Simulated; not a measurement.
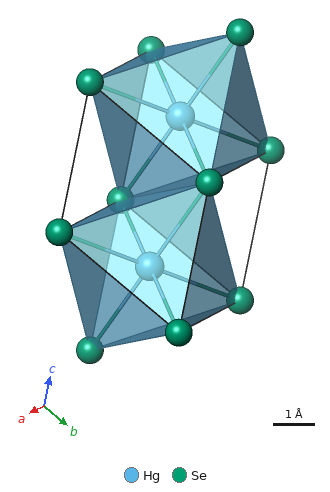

*The starting structure (polyhedral view of the cell of the calculation, seen slightly off an axis; polyhedra are completed across the faces of the cell). An atom can appear more than once, as a periodic image.*

**Geometry relaxation of HgSe**

System: HgSe (Fm-3m, 2 atoms in the cell).
Method: DFT PBE, scalar-relativistic, plane waves, PAW, no spin polarisation.

The structure was made by a generator, so it may or may not be a known phase.

Input file:
```yaml
crystal:
  lattice:
    - [-1.9636663032, 1.9636663032, 2.7767324601]
    - [1.9636663032, -1.9636663032, 2.7767324601]
    - [1.9636663032, 1.9636663032, -2.7767324601]
  atoms:
    - { symbol: Hg, position: [0.5, 0.5, 0.0] }
    - { symbol: Se, position: [0.0, 0.0, 0.0] }
basis:
  ecutwfc: 420
kpoints:
  mp_grid: { grid: [18, 18, 18] }
hamiltonian:
  xc: pbe
scf:
  occupations: { method: gaussian, width: 0.1 }
output:
  forces: true
  stress: true
  eigenvalues: true
relax:
  adjacent_minimum: "off"
  f_tol: 0.01
  max_steps: 30
  cell: { stress_tol: 0.1, fix: [volume] }
```

Command:
```bash
dft run input.yaml --threads 1 --pin off --max-ram 2560MiB --backend cpu --events-out ev --progress --plain --runs-dir out
```

What the program printed:
```
Engine: dft, x86_64-unknown-linux-gnu
Pseudopotentials: kind: paw
Pseudopotential: Hg, paw, valence charge 20, recommended cutoff 420 eV (normal), Hg.paw
Pseudopotential: Se, paw, valence charge 16, recommended cutoff 420 eV (normal), Se.paw
Functional definition: PBE
  parameter kappa = 0.804
  parameter beta = 0.06672455060314922
  exchange = pbe_x(kappa = kappa, mu = beta*pi^2/3)
  correlation = pbe_c(beta = beta)
Crystal: 2 atoms, lattice volume = 42.828 Å³
Basis set: ecut = 420 eV, 869 PW (Γ), exchange–correlation on 54×54×54 points (8 copies of the dense FFT grid, shifted against one another)
Bands: 22, of which v1, the nominal top of the filled ones, is band 18 counted from 1 (17 counted from 0)
Symmetry: 16 space group operations
Space group: I4/mmm (ITA 139), of the structure as read, at distance tolerance 3.5e-5 Å
k-points: 480 of 5832
Non-local potential: Hg, projectors of the file, l = 0: 3, l = 1: 2, l = 2: 2, l = 3: 1
Non-local potential: Se, projectors of the file, l = 0: 2, l = 1: 2, l = 2: 3, l = 3: 1
PAW form: soft (Blöchl's): semilocal exchange-correlation on the pseudo side does not see the compensation charge
PAW one-centre angular grid: Hg, 590 points (default); XC on 64 Gauss nodes
PAW one-centre angular grid: Se, 590 points (default); XC on 64 Gauss nodes
Initial density: superposition of atomic densities (neutral atoms: chi_scale 0, normalization atom), corrected by the library's trained network
Initial wavefunctions: pseudopotential atomic-orbital guess
Functional: x = pbe(κ = 0.804, μ = 0.2195149727645171), c = pbe(β = 0.06672455060314922)
SCF iter   1: F=—  HF=-19282.479751 eV  |F-HF|=—  |Δ(HF+E_count)|=         —  Δρ=1.27e-3  dr2=1.11e-3  ethr=1.77e-3  ⟨swp⟩=5.4  Hψ=44520  notcnv=0
preconditioner: auto → LDOS  [metal: Δε(μ)=0.012 eV  Ē_g=11.794 eV  σ=0.100 eV  W_gap=0.07  n_scr=14 (ndim 8)  ℏωp=24.1 eV  f_vac=0.022  D(μ)=1.22/eV (n_scr^D=14)  β→1.0]
SCF iter   2: F=—  HF=-19282.480485 eV  |F-HF|=—  |Δ(HF+E_count)|=   7.33e-4  Δρ=5.06e-4  dr2=1.55e-4  ethr=3.09e-6  ⟨swp⟩=2.0  Hψ=18685  notcnv=0
SCF iter   3: F=—  HF=-19282.480443 eV  |F-HF|=—  |Δ(HF+E_count)|=   4.16e-5  Δρ=1.76e-4  dr2=8.33e-6  ethr=4.30e-7  ⟨swp⟩=2.0  Hψ=15831  notcnv=0
SCF iter   4: F=—  HF=-19282.480435 eV  |F-HF|=—  |Δ(HF+E_count)|=   8.03e-6  Δρ=3.11e-5  dr2=2.44e-7  ethr=2.31e-8  ⟨swp⟩=2.0  Hψ=19088  notcnv=0
iter 5 did not close the SCF: its close was put off for the readings that it lacked (scf_convergence_deferred on its scf_iter line)
SCF iter   5: F=-19282.480435 eV  HF=-19282.480435 eV  |F-HF|=2.10e-9  |Δ(HF+E_count)|=   6.82e-9  Δρ=4.21e-6  dr2=4.21e-9  ethr=6.77e-10  ⟨swp⟩=2.0  Hψ=18734  notcnv=0
SCF iter   6: F=-19282.480435 eV  HF=-19282.480435 eV  |F-HF|=3.64e-11  |Δ(HF+E_count)|=   4.26e-9  Δρ=3.67e-7  dr2=3.39e-11  ethr=1.17e-11  ⟨swp⟩=1.4  Hψ=31853  notcnv=0
SCF 1 converged in 6 iterations: F = -19282.480435 eV  dr2 = 3.39e-11
  greatest PAW one-centre occupation: 1.000 electrons in one spin orbital (limit 2), on the Hg atom at site 0 (counted from 0), in its partial waves of l = 0
relax step   1: F+E_penalty+E_count = -19282.48043497 eV  Δ(F+E_penalty+E_count) = +0.000e0 eV  max|allowed force component| = 5.285e-29 eV/Å  Δτ_max = 0.0000 Å  P = +10.175 GPa  Ω = 42.828 Å³  fix = [volume]  reactions: volume +10.175 GPa  (6 SCF iters, dr2 threshold 1.00e-7 eV, accepted)
Initial density: handed on by an earlier stage of this run
Initial wavefunctions: pseudopotential atomic-orbital guess (no wavefunctions were taken with the density)
iter 1 solved again at ethr=2.81e-8 eV; its pass at ethr=3.10e-3 eV (dr2=1.01e-5 eV) is discarded
SCF iter   1: F=—  HF=-19282.480439 eV  |F-HF|=—  |Δ(HF+E_count)|=         —  Δρ=4.27e-7  dr2=4.21e-11  ethr=2.81e-8  ⟨swp⟩=3.0  Hψ=73575  notcnv=0
eigensolver tolerance schedule: the retry pair's looser diagonalisation over-reported the residual by 240009.82 of it (diagonalisation noise at an unbounded share of the residual, at the tolerance the schedule requests for it); recorded, not acted on — ethr = c·dr2/N_el stays at c = 1.0e-1
preconditioner: auto → LDOS  [metal: Δε(μ)=0.013 eV  Ē_g=11.780 eV  σ=0.100 eV  W_gap=0.07  n_scr=14 (ndim 8)  ℏωp=24.1 eV  f_vac=0.020  D(μ)=1.23/eV (n_scr^D=14)  β→1.0]
SCF iter   2: F=—  HF=-19282.480435 eV  |F-HF|=—  |Δ(HF+E_count)|=   4.20e-6  Δρ=1.98e-7  dr2=8.09e-12  ethr=1.00e-12  ⟨swp⟩=7.3  Hψ=56967  notcnv=0
SCF iter   3: F=-19282.480435 eV  HF=-19282.480435 eV  |F-HF|=0.00e0  |Δ(HF+E_count)|=  7.28e-12  Δρ=8.99e-8  dr2=3.28e-12  ethr=1.00e-12  ⟨swp⟩=2.9  Hψ=33554  notcnv=0
SCF 2 converged in 3 iterations: F = -19282.480435 eV  dr2 = 3.28e-12
relax step   2: F+E_penalty+E_count = -19282.48043497 eV  Δ(F+E_penalty+E_count) = -3.274e-11 eV  max|allowed force component| = 4.339e-30 eV/Å  Δτ_max = 0.0000 Å  P = +10.175 GPa  Ω = 42.828 Å³  fix = [volume]  reactions: volume +10.175 GPa  stress off target by 6.73e-3 GPa on what of the cell is left free  SCF on the basis re-selected at this cell (its energy is not comparable with the rows above)  (3 SCF iters)
```

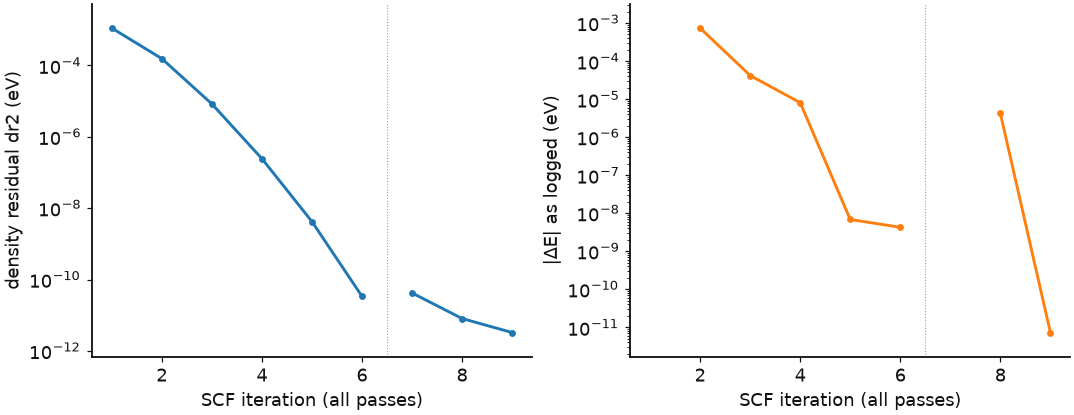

*Convergence of the self-consistent field: density residual dr2 and size of the energy change against the SCF iteration. The dotted lines part the SCF passes of the relaxation: geometry steps, rejected trials and re-solves on a re-selected basis.*

The passes take 6 and 3 iterations.

```
basis re-selected at this cell: Δ(F+E_penalty+E_count) = -3.274e-11 eV, ΔP = -0.000 GPa vs the last step (what re-selecting the basis moved, of the pressure what is left beyond the Pulay correction that the steps carried, after the strain that the cell walked since its last selection, with what the two solves' SCF thresholds leave and, on support functions, any second-order correction that the steps lacked; it is no measure of the basis error at this ecutwfc). This SCF's stress stands 6.73e-3 GPa from its target on what of the cell is left free (relax.cell.stress_tol is 1.00e-1 GPa) and its largest allowed force component is 4.34e-30 eV/Å (relax.f_tol is 1.00e-2 eV/Å): within both
SCF converged after 3 iterations
Free energy (F): -19282.480435 eV
Harris-Foulkes:  -19282.480435 eV  (|F-HF|=0.00e0)
Internal energy: -19282.474294 eV  (E = F + TS)
E sigma→0 (E₀):  -19282.477365 eV
Entropy (-TS):   -0.006141 eV (-3.070 meV/atom)
Fermi energy:    13.333939 eV
--- Per-component energies (eV) ---
  E_band       = -717.383088
  E_kinetic    = 724.156679
  E_local      = -4664.409654  (includes V_loc(G=0)·N_el)
  E_nonlocal   = -522.300501
  E_hartree    = 2164.676158
  E_xc         = -325.673245
  E_vxc        = -361.980913  (∫ρ·V_xc dr)
  E_paw        = -11855.785635  (= ΣΔE_a)
  E_vpaw       = -222.201295  (= ΣTr[D̂ρ^β])
  E_aug_tail   = 0.000331  (compensation charges beyond the density's cutoff)
  E_ewald      = -4803.138428
  E_smearing   = -0.006141  (= −TS)
  E_closure    = -0.000000  (closes the sum)
  Σ components = -19282.480435   (vs F -19282.480435, Δ=0.00e0)
--- Forces (eV/Å), atoms counted from 1 ---
  atom   1  Hg    -0.00000000    -0.00000000     0.00000000
  atom   2  Se     0.00000000     0.00000000    -0.00000000
  max |Σ_I F_I| component: 3.94e-30 eV/Å
--- Stress (GPa, compression-positive) ---
       10.171378       0.000000       0.000000
        0.000000      10.171378       0.000000
        0.000000       0.000000      10.181474
  P = ⅓ Tr σ = 10.1747 GPa (101.747 kbar)
--- Band table (eV; the first three rows and the last of 480) ---
  k-point 0: bands = ["-101.3623", "-49.8287", "-49.8286", "-49.8286", "-34.3387", "-34.3386", "-34.3363", "-34.3363", "-34.3362", "-0.9341", "6.4843", "6.4845", "6.5026", "6.5026", "6.5030", "12.0152", "12.0160", "12.0160", "12.3505", "22.6496", "22.6496", "22.6499"]
  k-point 1: bands = ["-101.3623", "-49.8287", "-49.8286", "-49.8286", "-34.3387", "-34.3386", "-34.3363", "-34.3363", "-34.3362", "-0.8942", "6.4300", "6.4898", "6.4941", "6.5093", "6.5096", "11.2761", "11.9845", "11.9853", "13.2795", "21.9841", "22.3261", "22.3267"]
  k-point 2: bands = ["-101.3623", "-49.8288", "-49.8288", "-49.8286", "-34.3387", "-34.3385", "-34.3363", "-34.3362", "-34.3362", "-0.7798", "6.2820", "6.4695", "6.5055", "6.5303", "6.5307", "10.6139", "11.8890", "11.8898", "14.4565", "20.8132", "21.3235", "21.9505"]
  k-point 479: bands = ["-101.3623", "-49.8305", "-49.8293", "-49.8293", "-34.3388", "-34.3384", "-34.3364", "-34.3358", "-34.3358", "0.1536", "6.2249", "6.6681", "6.9698", "6.9698", "7.6538", "8.1810", "10.4233", "10.4233", "11.0372", "19.3775", "23.2992", "24.1166"]
--- Relaxed structure (1 steps of the walk, 1 accepted, 1 SCFs on fresh bases) ---
  F+E_penalty+E_count = -19282.48043497 eV   max|allowed force component| = 4.339e-30 eV/Å   (the final SCF, on the basis selected at the relaxed cell)
  cell:  # Å, volume = 42.8282 Å³
    - [-1.9636663032, 1.9636663032, 2.7767324601]
    - [1.9636663032, -1.9636663032, 2.7767324601]
    - [1.9636663032, 1.9636663032, -2.7767324601]
  atoms:
    - { symbol: Hg, position: [0.49999999999999994, 0.49999999999999994, 0.0] }
    - { symbol: Se, position: [0.0, 0.0, 0.0] }
```

Trajectory as extended XYZ (Å, eV, eV/Å), 2 frames, from step=1 to step=2:
```
2
Lattice="-1.9637 1.9637 2.7767 1.9637 -1.9637 2.7767 1.9637 1.9637 -2.7767" Properties=species:S:1:pos:R:3:forces:R:3 step=1 energy=-19282.48044 pressure_GPa=10.17
Hg    0.0000    0.0000    2.7767    0.0000   0.0000   0.0000
Se    0.0000    0.0000    0.0000    0.0000   0.0000   0.0000
2
Lattice="-1.9637 1.9637 2.7767 1.9637 -1.9637 2.7767 1.9637 1.9637 -2.7767" Properties=species:S:1:pos:R:3:forces:R:3 step=2 energy=-19282.48044 pressure_GPa=10.17
Hg    0.0000    0.0000    2.7767    0.0000   0.0000   0.0000
Se    0.0000    0.0000    0.0000    0.0000   0.0000   0.0000
```

Summary:

| quantity | value |
| --- | --- |
| outcome | converged |
| space group (tolerance 0.01 Å) | Fm-3m (225) |
| electrons treated | 36 |
| free energy | −19282.4804 eV |
| Fermi energy | 13.334 eV |
| gap on the k-point mesh | none (metallic) |
| pressure | 10.17 GPa |
| final volume | 42.83 Å³ |
| largest force (length of the vector) at the end | under 0.001 eV/Å |
| final cell | a = 3.927 Å, b = 3.927 Å, c = 3.927 Å, α = 120.00°, β = 120.00°, γ = 90.01° |
| hardware | 1 thread of AMD EPYC (Zen 5), 16 GiB of memory available, shared host |
| wall time | 14 s |
| peak memory | 0.69 GiB |

Notes:

Spin–orbit coupling is left out, which matters for Hg. The cell is under a pressure of 10.2 GPa at this level, so it is not at its equilibrium volume.
